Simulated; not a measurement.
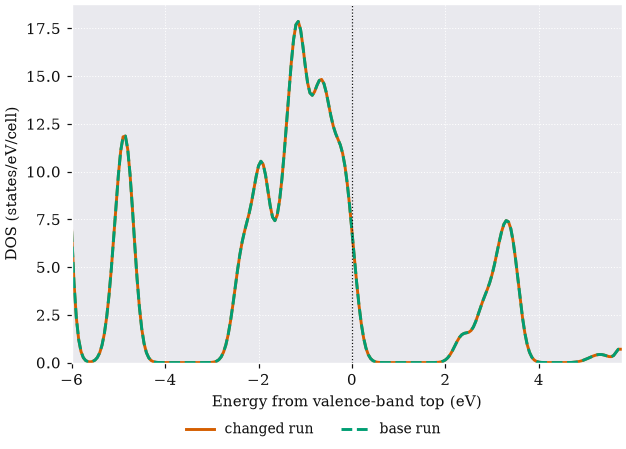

Densities of states of two runs on Cs$_{2}$SeBr$_{6}$, space group Fm-3m, 9 atoms in the cell, each from its own valence-band top, built from the levels of each run's k mesh with Gaussians 0.4 eV wide, which blur the band edges.

Base run: DFT with PBEsol, PAW plane waves, no spin polarisation, 3×3×3 k mesh, 420 eV cutoff.

The second run changes scf.mixing.preconditioner from the default to local_kerker.

**What does the change do to the electronic structure?**

Almost nothing at this scale: the two curves lie nearly on top of each other. Both runs have a gap of 2.37 eV on their mesh. The free energy is unchanged within 0.1 meV an atom.

On the base run: The structure was built from a prototype or by substitution, so it need not be a known phase. The atoms aren't at rest in this cell (largest force 0.9 eV/Å), so the relaxed material can differ.

Timing: of two timed runs behind this (inputs of 9 atoms), the shorter took 5.2 s of wall time and the longer 7.1 s, on one thread (processor not recorded). The program was a development build.
